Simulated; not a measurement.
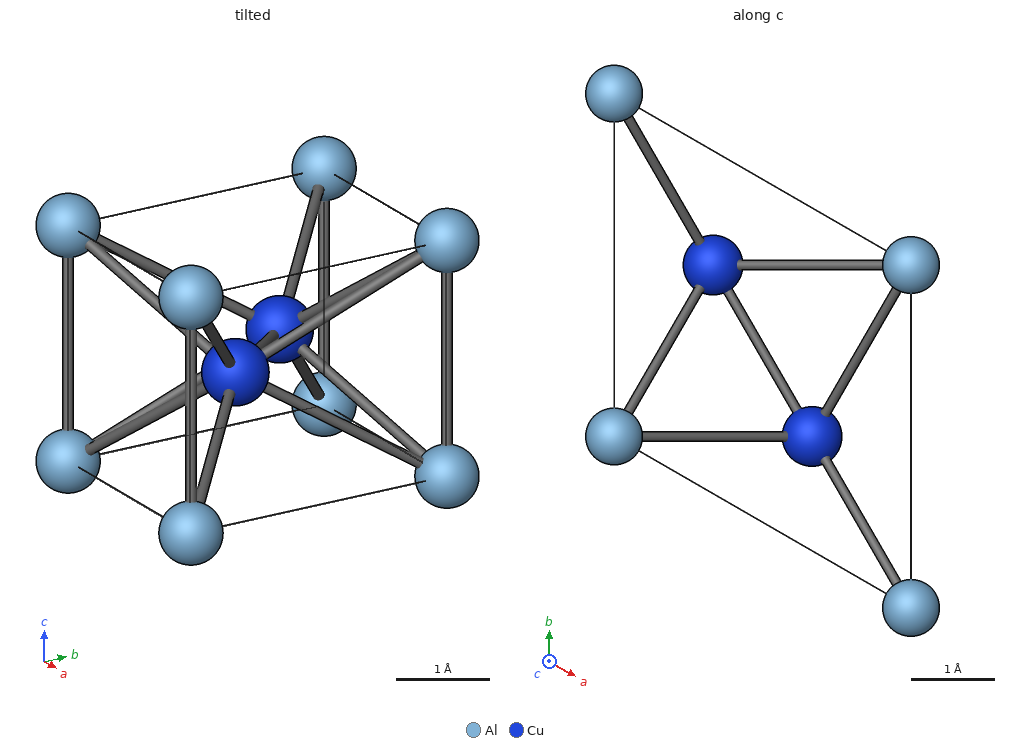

An orthographic ball-and-stick view of the structure, slightly off an axis and along the c axis. Lines trace the edges of the conventional unit cell. Cell: a = 4.17 Å, b = 4.17 Å, c = 2.59 Å, α = 90.00°, β = 90.00°, γ = 120.00°.

The cell started as a structure type filled with these elements by a generator (whether the compound takes this form wasn't checked). Earlier steps of the study, as a rule a relaxation of our own, may have changed the cell and positions, so they can lie some per cent off the listed ones. It was run through an electronic-structure code as a DFT input.

**What can be read from this drawing?**

The structure is one of AlCu$_{2}$. Its lattice is primitive hexagonal, its space group P6/mmm (No. 191). The arrangement is known as AlB₂ type. Cell content: 1 Al, 2 Cu, that is 1 formula unit. The neighbours of Al are twelve Cu and two Al (about 2.7 Å to Cu, 2.6 Å to Al). Each Cu is bonded to six Al and five Cu (about 2.7 Å to Al, 2.4 to 2.6 Å to Cu). The bonds build a three-dimensional framework.

Electronic-structure method: DFT PBE, scalar-relativistic, plane waves, PAW. Parameters: a kinetic-energy cutoff of 420 eV, 12×12×18 k-mesh, Gaussian smearing of 0.1 eV, no spin polarisation.

**Predict the gap.**

No gap: in this calculation bands cross the Fermi level.

**How are the electrons shared out in a Bader analysis?**

Al +0.98 e; Cu -0.49 e.

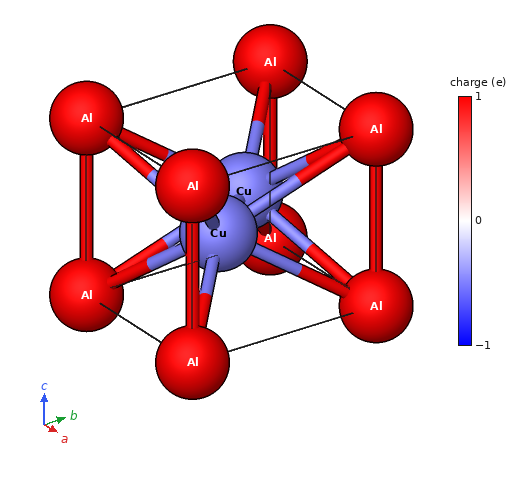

The atoms coloured by those charges. The run's cell of 3 atoms is drawn.

**Are forces and stress small enough to call this relaxed?**

Yes. All forces vanish to within 0.01 eV/Å. The pressure is 0.0 GPa, close to zero.

Time and hardware: the PBE single point behind this (3 atoms in its input) needed 38 s of wall time on one thread of Arm Neoverse V2, with a peak memory of 0.47 GiB. Launch command: `dft run input.yaml --threads 1 --pin off --max-ram 3072MiB --backend cpu --events-out ev --progress --plain --runs-dir out`. The host was shared, and the program was a development build.
